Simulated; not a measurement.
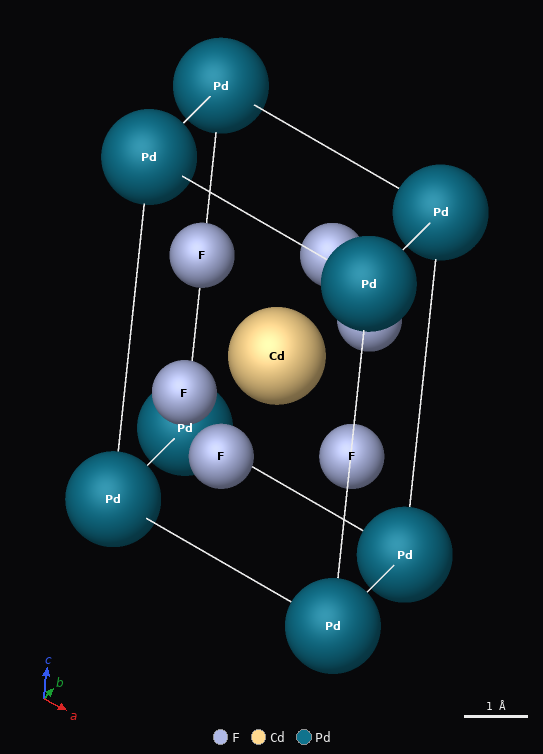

A spheres-only rendering, viewed slightly off an axis. The simulation cell is drawn as a box.

```
CELL_PARAMETERS angstrom
5.05946 0.00000 0.00000
-2.52973 4.38162 0.00000
-2.52973 1.46054 4.81858
ATOMIC_POSITIONS crystal
F 0.24800 0.08500 0.78700
F 0.91500 0.37600 0.78700
F 0.62400 0.75200 0.78700
F 0.75200 0.91500 0.21300
F 0.08500 0.62400 0.21300
F 0.37600 0.24800 0.21300
Cd 0.50000 0.50000 0.50000
Pd 0.00000 0.00000 0.00000
```

All computed values are from the program, DFT, PAW plane waves, PBE. Settings: plane waves up to 420 eV, a 6×6×6 k-point grid, Fermi-Dirac smearing of 0.1 eV, no spin polarisation. The pressure of the cell is 11 GPa.

Question: State the Bader charges by element.

Answer: Cd +1.53 e; Pd +1.86 e; F -0.57 e.

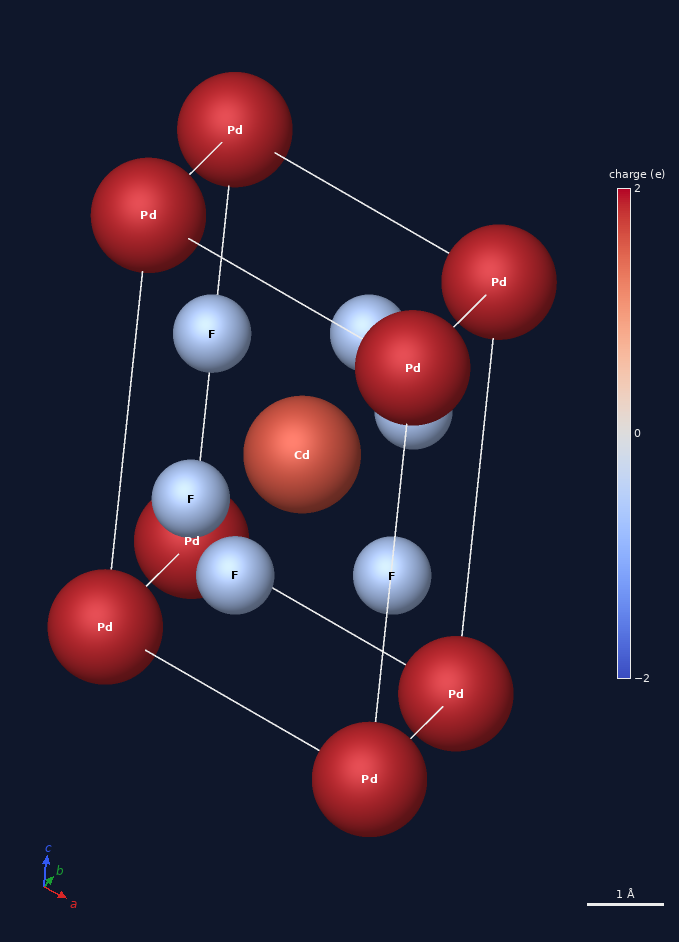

The atoms coloured by those charges.

Where the cell comes from: a generated cell, made by putting these elements into a known structure type (the compound may or may not exist in this form). No relaxation was applied. It was run through an electronic-structure code as a DFT input.

At this level of theory the cell isn't at rest (compressed, at 11 GPa and force components up to 0.7 eV/Å), so its distances can differ from those at equilibrium, the more so the softer the solid.

The run behind this (8 atoms in its input) needed 86 s on one thread (processor not recorded). The program was a development build.
